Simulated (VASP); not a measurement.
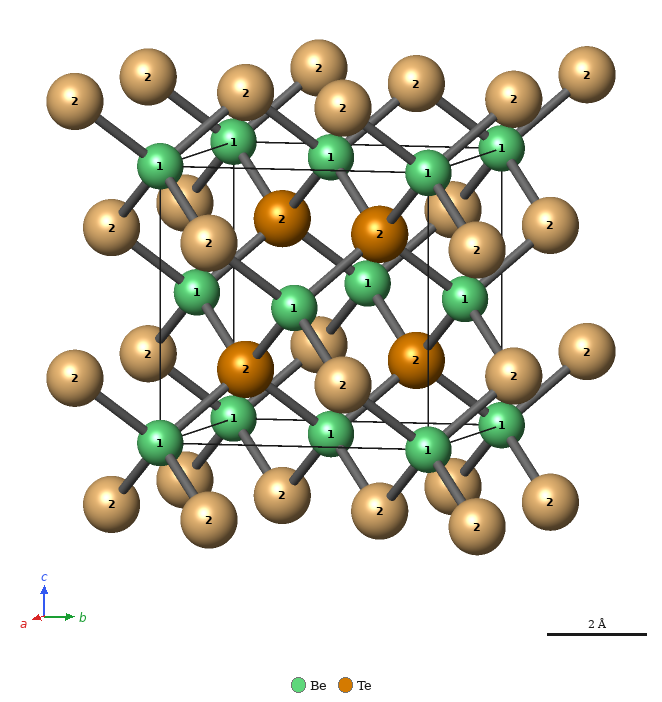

Figure 1. The structure as given in the input (ball-and-stick view of the cell 4 times as large as that of the calculation, set on its symmetry axes, seen at an oblique angle; neighbours outside the cell are drawn fainter; atoms are numbered from 1 in the order of the input). Near neighbours in the crystal (not all of them lie inside the picture): Be has 4 Te at 2.44 Å; Te has 4 Be at 2.44 Å.

Band-structure calculation, with input and output: BeTe

The run: band-structure calculation of BeTe (2 atoms in the cell). Method and program: DFT, r2SCAN, plane waves, PAW (VASP 6.6.1).

The structure was built on a prototype by a generator. The geometry comes from this level: r2SCAN (a point of a series of strains). It belongs to a series of runs on one base structure; here: hydrostatic strain -0.5%.

## INCAR
```
ENCUT = 520.000000
SIGMA = 0.010000
EDIFF = 1.00e-07
ALGO = Normal
METAGGA = R2SCAN
PREC = Accurate
IBRION = -1
ISIF = 2
ISMEAR = 0
NBANDS = 11
NELM = 120
NSW = 0
LASPH = .TRUE.
LCHARG = .FALSE.
LWAVE = .FALSE.
LREAL = .FALSE.
```

## KPOINTS
```
KPOINTS created by Atomic Simulation Environment
0
Gamma
8 8 8
0 0 0
```

## KPOINTS_OPT
```
special points
7
Reciprocal
0.0000000000 0.0000000000 0.0000000000 1
-0.5000000000 -0.5000000000 0.0000000000 1
-0.3750000000 -0.3750000000 0.2500000000 1
-0.3750000000 0.0000000000 0.3750000000 1
0.0000000000 0.0000000000 0.5000000000 1
-0.5000000000 -0.2500000000 0.2500000000 1
0.0000000000 0.5000000000 0.5000000000 1
```

## POSCAR
```
Be Te
 1.0000000000000000
     0.0000000000000000    2.8144805042000001    2.8144805042000001
     2.8144805042000001    0.0000000000000000    2.8144805042000001
     2.8144805042000001    2.8144805042000001    0.0000000000000000
 Be  Te
   1   1
Cartesian
  0.0000000000000000  0.0000000000000000  0.0000000000000000
  1.4072402521000000  1.4072402521000000  1.4072402521000000
```

Command:
```bash
mpirun -np 1 vasp_std
```

## OSZICAR
```
N       E                     dE             d eps       ncg     rms          rms(c)
DAV:   1    -0.197273690315E+01   -0.19727E+01   -0.33621E+03   638   0.597E+02
DAV:   2    -0.305150043778E+02   -0.28542E+02   -0.27391E+02   811   0.971E+01
DAV:   3    -0.317751361363E+02   -0.12601E+01   -0.12581E+01   836   0.217E+01
DAV:   4    -0.317872154899E+02   -0.12079E-01   -0.12078E-01   794   0.244E+00
DAV:   5    -0.317873882577E+02   -0.17277E-03   -0.17276E-03   818   0.270E-01    0.467E+00
DAV:   6    -0.306822046006E+02    0.11052E+01   -0.17589E-01   677   0.267E+00    0.333E+00
DAV:   7    -0.306829523257E+02   -0.74773E-03   -0.14372E-01   751   0.208E+00    0.393E-01
DAV:   8    -0.306815707887E+02    0.13815E-02   -0.72683E-03   737   0.445E-01    0.384E-01
DAV:   9    -0.306821073577E+02   -0.53657E-03   -0.79878E-04   751   0.197E-01    0.174E-01
DAV:  10    -0.306821787091E+02   -0.71351E-04   -0.11592E-04   770   0.656E-02    0.431E-02
DAV:  11    -0.306821848641E+02   -0.61550E-05   -0.16600E-05   749   0.321E-02    0.231E-02
DAV:  12    -0.306821857074E+02   -0.84331E-06   -0.66467E-07   721   0.562E-03    0.344E-03
DAV:  13    -0.306821859977E+02   -0.29033E-06   -0.28741E-07   728   0.235E-03    0.648E-04
DAV:  14    -0.306821859883E+02    0.94146E-08   -0.83544E-09   367   0.622E-04
   1 F= -.30682186E+02 E0= -.30682186E+02  d E =-.805380E-18
       N       E                     dE             ncg
DAV:   1     0.572697285094E+03   -0.14663E+04      154
DAV:   2     0.369473676230E+03   -0.20322E+03      206
DAV:   3     0.361448516421E+03   -0.80252E+01      220
DAV:   4     0.361377949862E+03   -0.70567E-01      195
DAV:   5     0.361376491716E+03   -0.14581E-02      206
DAV:   6     0.361376445674E+03   -0.46041E-04      197
DAV:   7     0.361376444188E+03   -0.14862E-05      203
DAV:   8     0.361376444132E+03   -0.56613E-07      192
```

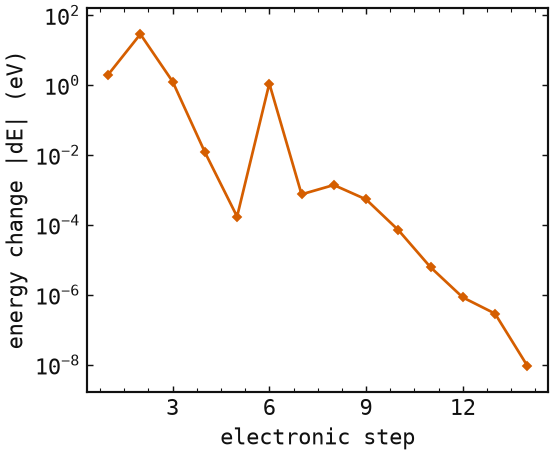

Figure 2. Convergence of the self-consistent field: energy change |dE| against the electronic step. It takes 14 electronic steps. The density is held fixed in the first few steps, and dE rises again when its update begins.

## Parts of OUTCAR
```
k-points           NKPTS =     29   k-points in BZ     NKDIM =     29   number of bands    NBANDS=     11

   NELECT =       8.0000    total number of electrons

   dimension x,y,z NGX =    30 NGY =   30 NGZ =   30
   dimension x,y,z NGXF=    60 NGYF=   60 NGZF=   60

  energy-cutoff  :      520.00
  volume of cell :       44.59
      direct lattice vectors                 reciprocal lattice vectors
     0.000000000  2.814480504  2.814480504    -0.177652678  0.177652678  0.177652678
     2.814480504  0.000000000  2.814480504     0.177652678 -0.177652678  0.177652678
     2.814480504  2.814480504  0.000000000     0.177652678  0.177652678 -0.177652678

 k-points in reciprocal lattice and weights: KPOINTS created by Atomic Simulation Env
   0.00000000  0.00000000  0.00000000       0.002
   0.12500000  0.00000000  0.00000000       0.016
   0.25000000  0.00000000  0.00000000       0.016
   0.37500000  0.00000000  0.00000000       0.016
   0.50000000  0.00000000  0.00000000       0.008
   0.12500000  0.12500000  0.00000000       0.012
   0.25000000  0.12500000  0.00000000       0.047
   0.37500000  0.12500000  0.00000000       0.047
   0.50000000  0.12500000  0.00000000       0.047
  -0.37500000  0.12500000  0.00000000       0.047
  -0.25000000  0.12500000  0.00000000       0.047
  -0.12500000  0.12500000  0.00000000       0.023
   0.25000000  0.25000000  0.00000000       0.012
   0.37500000  0.25000000  0.00000000       0.047
   0.50000000  0.25000000  0.00000000       0.047
  -0.37500000  0.25000000  0.00000000       0.047
  -0.25000000  0.25000000  0.00000000       0.023
   0.37500000  0.37500000  0.00000000       0.012
   0.50000000  0.37500000  0.00000000       0.047
  -0.37500000  0.37500000  0.00000000       0.023
   0.50000000  0.50000000  0.00000000       0.006
   0.37500000  0.25000000  0.12500000       0.047
   0.50000000  0.25000000  0.12500000       0.094
  -0.37500000  0.25000000  0.12500000       0.047
   0.50000000  0.37500000  0.12500000       0.047
  -0.37500000  0.37500000  0.12500000       0.094
  -0.25000000  0.37500000  0.12500000       0.047
  -0.37500000  0.50000000  0.12500000       0.023
  -0.25000000  0.50000000  0.25000000       0.012

 E-fermi :   5.0125

 k-point     1 :       0.0000    0.0000    0.0000
  band No.  band energies     occupation
      1      -7.8428      2.00000
      2       4.9566      2.00000
      3       4.9566      2.00000
      4       4.9566      2.00000
      5       8.9702      0.00000
      6       8.9702      0.00000
      7       8.9702      0.00000
      8       9.4788      0.00000
      9      13.9991      0.00000
     10      15.7054      0.00000
     11      15.7054      0.00000

 k-point     2 :       0.1250    0.0000    0.0000
  band No.  band energies     occupation
      1      -7.6849      2.00000
      2       3.6260      2.00000
      3       4.7160      2.00000
      4       4.7160      2.00000
      5       8.9887      0.00000
      6       9.3286      0.00000
      7       9.3286      0.00000
      8      10.6906      0.00000
      9      14.4595      0.00000
     10      14.8091      0.00000
     11      14.8091      0.00000

 k-point     3 :       0.2500    0.0000    0.0000
  band No.  band energies     occupation
      1      -7.2485      2.00000
      2       1.5335      2.00000
      3       4.2615      2.00000
      4       4.2615      2.00000
      5       8.7628      0.00000
      6       9.8811      0.00000
      7       9.8811      0.00000
      8      12.6852      0.00000
      9      14.5411      0.00000
     10      14.5411      0.00000
     11      14.7650      0.00000

 k-point     4 :       0.3750    0.0000    0.0000
  band No.  band energies     occupation
      1      -6.6898      2.00000
      2      -0.1408      2.00000
      3       3.9086      2.00000
      4       3.9086      2.00000
      5       8.5781      0.00000
      6      10.0083      0.00000
      7      10.0083      0.00000
      8      13.4869      0.00000
      9      15.5369      0.00000
     10      15.6769      0.00000
     11      15.6769      0.00000

 k-point     5 :       0.5000    0.0000    0.0000
  band No.  band energies     occupation
      1      -6.3959      2.00000
      2      -0.8192      2.00000
      3       3.7814      2.00000
      4       3.7814      2.00000
      5       8.5123      0.00000
      6       9.9699      0.00000
      7       9.9699      0.00000
      8      13.4291      0.00000
      9      16.7421      0.00000
     10      17.2469      0.00000
     11      17.2469      0.00000

 [... the levels of 23 k-points are left out ...]

 k-point    29 :      -0.2500    0.5000    0.2500
  band No.  band energies     occupation
      1      -5.8227      2.00000
      2       0.1504      2.00000
      3       1.1228      2.00000
      4       1.6427      2.00000
      5      10.6308      0.00000
      6      11.0201      0.00000
      7      11.1783      0.00000
      8      11.6188      0.00000
      9      16.6508      0.00000
     10      17.6267      0.00000
     11      18.6440      0.00000

  Total        0.3081528      0.3081528      0.3081528     -0.0000000      0.0000000      0.0000000
  in kB       11.0726605     11.0726605     11.0726605     -0.0000000      0.0000000      0.0000000
  external PRESSURE =      11.0726605 kB  Pullay stress =       0.0000000 kB

 POSITION                                       TOTAL-FORCE (eV/Angst)
 -----------------------------------------------------------------------------------
      0.00000      0.00000      0.00000        -0.000000     -0.000000     -0.000000
      1.40724      1.40724      1.40724         0.000000      0.000000      0.000000
 -----------------------------------------------------------------------------------
    total drift:                                0.000000      0.000000      0.000000

  FREE ENERGIE OF THE ION-ELECTRON SYSTEM (eV)
  ---------------------------------------------------
  free  energy   TOTEN  =       -30.6821859883 eV

  energy  without entropy=      -30.6821859883  energy(sigma->0) =      -30.68218599
```

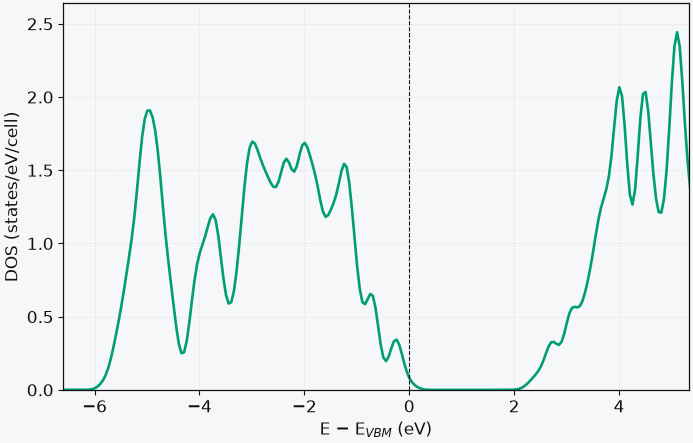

Figure 3. Density of states (the curve is built from the levels of the k mesh with Gaussians 0.3 eV wide, which also blur the band edges), with energies from the valence-band top. There is a gap of 2.33 eV on the k-point mesh. Small ripples come from the finite k-point mesh.

## Results in brief

```csv
quantity,value
outcome,converged
space group (tolerance 0.01 Å),F-43m (216)
electrons treated,8
free energy,−30.6822 eV
Fermi energy,5.013 eV
band gap,2.33 eV
pressure,1.11 GPa
largest force (length of the vector),under 0.001 eV/Å
hardware,"1 CPU thread, shared host"
wall time,53 s
peak memory,0.17 GiB
```

## Notes

Spin-orbit coupling is left out, which matters for Te.

Hardware used: one MPI rank of Intel Xeon Platinum 8488C. The machine was shared with other jobs.
